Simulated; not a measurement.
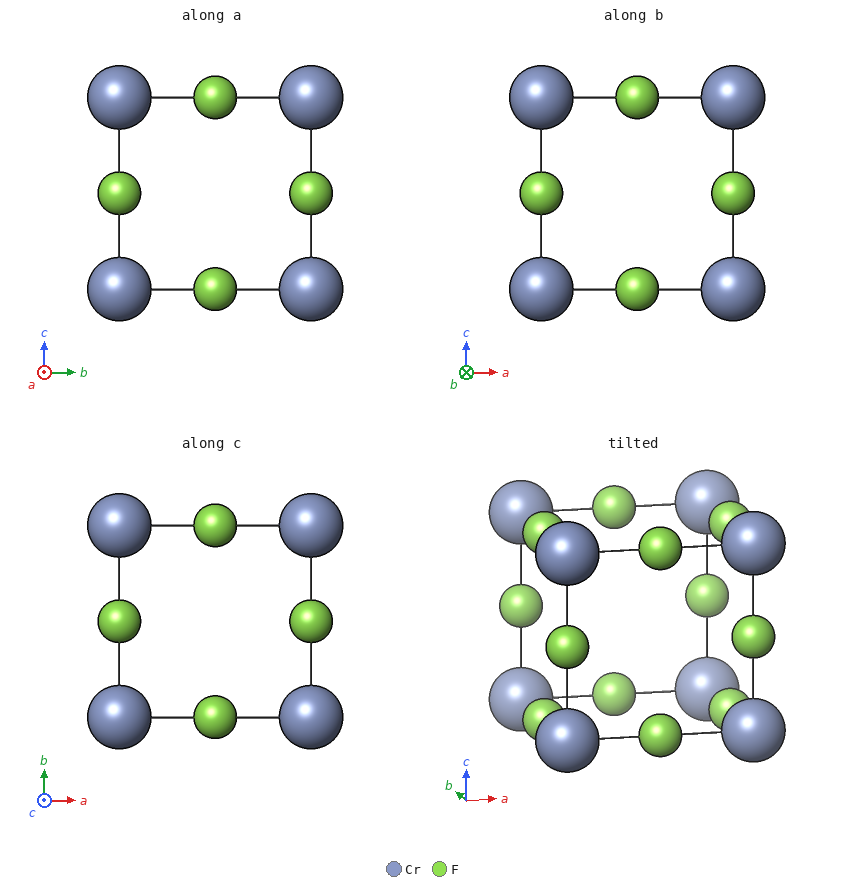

The image is a spheres-only drawing of a crystal, viewed along the a axis, along the b axis, along the c axis and slightly off an axis. One conventional unit cell is framed, with atoms on its boundary repeated.

Lattice parameters: a = 3.8553 Å, b = 3.8553 Å, c = 3.8553 Å, α = 90.000°, β = 90.000°, γ = 90.000°.

Reconstruct the structure as a CIF with its space group and independent sites.

```cif
data_structure
_symmetry_space_group_name_H-M 'P m -3 m'
_symmetry_Int_Tables_number 221
_cell_length_a 3.8553
_cell_length_b 3.8553
_cell_length_c 3.8553
_cell_angle_alpha 90.000
_cell_angle_beta 90.000
_cell_angle_gamma 90.000
_cell_volume 57.30
loop_
_atom_site_label
_atom_site_type_symbol
_atom_site_symmetry_multiplicity
_atom_site_Wyckoff_symbol
_atom_site_fract_x
_atom_site_fract_y
_atom_site_fract_z
_atom_site_occupancy
Cr1 Cr 1 a 0.0000 0.0000 0.0000 1
F1 F 3 d 0.5000 0.0000 0.0000 1
```

The structure comes from a generated cell, made by putting these elements into a known structure type (the compound may or may not exist in this form). Atoms and cell were optimised with the program, DFT, PAW plane waves, PBE+U.

Cost: the run behind this (4 atoms in its input) needed 20 s of wall time on 2 threads (processor not recorded). Command: `dft run input.yaml --threads 2 --pin off --max-ram 4096MiB --backend cpu --events-out ev --progress --plain --runs-dir out`. The program was a development build.
